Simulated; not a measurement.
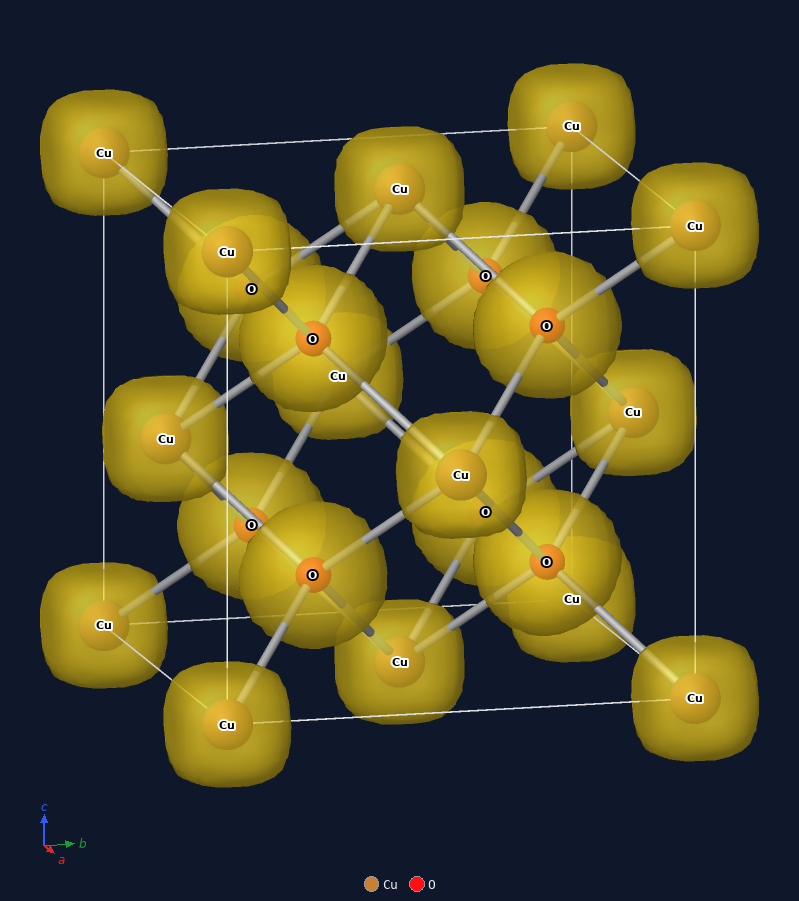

The picture shows: CuO₂. Isosurfaces of the magnetisation density (up minus down) at +0.1 (yellow) and −0.1 e/Å³ (cyan), seen slightly off an axis. Sticks mark near contacts.

Space group Fm-3m; started from the fluorite prototype, which need not be the ambient phase; spin-polarised.

Theory: DFT PBEsol, scalar-relativistic, plane waves, PAW.

Which atoms carry the moments, and with what signs?

The largest spin moments sit on Cu: +0.6 μB (×4); O: +0.6 μB (×8) in one cell of 12 atoms: parallel moments (a ferromagnetic arrangement) in this solution. The cell of the calculation (3 atoms) carries 1.9 μB of net spin moment. Only one sign reaches the isovalue.

Time and hardware: a run of the PBEsol single point behind this needed 11 s of wall time on one thread of Intel Xeon Platinum 8488C (Sapphire Rapids). Shared host; development build.
